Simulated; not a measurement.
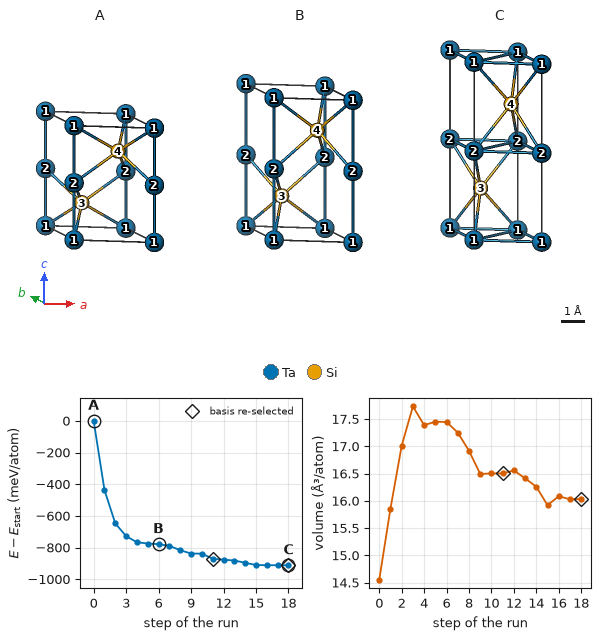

Frames of a relaxation of solid TaSi (built on the nickel arsenide_194 type) (coarse preliminary run), marked on the history of the run. A ball-and-stick model of the cell of the calculation, seen slightly off an axis.

Case: nickel arsenide type (P6_3/mmc, No. 194).

Computed with DFT PBE, scalar-relativistic, plane waves, PAW.

The input:
```yaml
crystal:
  lattice:
    - [3.6101615783, 0.0, 0.0]
    - [-1.8050807892, 3.1264916386, 0.0]
    - [0.0, 0.0, 5.1573741158]
  atoms:
    - { symbol: Ta, position: [0.0, 0.0, 0.0] }
    - { symbol: Ta, position: [0.0, 0.0, 0.5] }
    - { symbol: Si, position: [0.3333333333, 0.6666666667, 0.25] }
    - { symbol: Si, position: [0.6666666667, 0.3333333333, 0.75] }
basis:
  ecutwfc: 420
kpoints:
  mp_grid: { grid: [6, 6, 4] }
hamiltonian:
  xc: pbe
scf:
  occupations: { method: gaussian, width: 0.1 }
  lower_state_search: "off"
output:
  forces: true
  stress: true
  eigenvalues: true
relax:
  adjacent_minimum: "off"
  f_tol: 0.04
  max_steps: 70
  cell: { stress_tol: 0.4 }
```

Command:
```bash
dft run input.yaml --threads 1 --pin off --max-ram 2560MiB --backend cpu --events-out ev --progress --plain --runs-dir out
```

Describe the path.

Answer. Over 16 accepted moves (18 points after the start) the energy falls by 912 meV per atom. All forces vanish by symmetry, so only the cell relaxes. The pressure goes from 59.16 to 0.06 GPa. At 2 points the geometry stayed and the basis and grid were re-selected for the new cell (energy shift of 32.4 meV per atom at most each time). The atoms keep their places relative to the cell (all moves are under 0.005 Å). The volume changes by +10.2 %, with a = b 3.610 → 3.038 Å (−15.8 %), c 5.157 → 8.022 Å (+55.5 %). Near-neighbour distances that change, for instance: Ta1–Ta2 2.579 → 4.011 Å, Ta1–Ta1 3.610 → 3.038 Å, Si3–Si3 3.610 → 3.038 Å, Ta1–Si3 2.451 → 2.664 Å. Near contacts open: Ta1–Ta2 (2.58 → 4.01 Å). Bond angles that change, for instance: Ta1–Si3–Ta2 63.5° → 97.7°, Ta1–Si3–Ta1 94.9° → 69.5°, Si3–Ta1–Si4 85.1° → 110.5°. The space group stays P6_3/mmc (No. 194). Energy changes below include the shifts from bases selected anew. From step 0 to 6: volume +19.9 %, energy −778 meV per atom. From step 6 to 18: volume −8.1 %, energy −134 meV per atom.

| step | E − E(0), meV/atom | pressure, GPa | volume, Å³/atom | note |
| --- | --- | --- | --- | --- |
| 0 | 0.00 | 59.16 | 14.553 |  |
| 1 | -436.95 | 31.15 | 15.860 |  |
| 2 | -647.58 | 12.62 | 17.012 |  |
| 3 | -727.68 | 2.69 | 17.733 |  |
| 4 | -766.31 | 2.96 | 17.390 |  |
| 5 | -774.31 | 0.96 | 17.451 |  |
| 6 | -778.37 | 0.06 | 17.448 |  |
| 7 | -789.02 | 0.10 | 17.253 |  |
| 8 | -816.36 | -0.12 | 16.919 |  |
| 9 | -837.64 | 0.87 | 16.494 |  |
| 10 | -838.09 | 0.10 | 16.504 |  |
| 11 | -870.48 | 1.88 | 16.504 | same geometry, new basis |
| 12 | -876.25 | 0.32 | 16.559 |  |
| 13 | -881.67 | 0.57 | 16.414 |  |
| 14 | -895.80 | -0.12 | 16.260 |  |
| 15 | -910.10 | 1.82 | 15.922 |  |
| 16 | -911.16 | -0.63 | 16.085 |  |
| 17 | -911.28 | 0.02 | 16.031 |  |
| 18 | -912.06 | 0.06 | 16.031 | same geometry, new basis |

The PBE cell relaxation behind this (4 atoms in its input) took 18 s (wall time) on one thread of Intel Xeon 6975P-C (Granite Rapids), with a peak memory of 0.41 GiB. The host was shared, so the time is rough. The program was a development build.
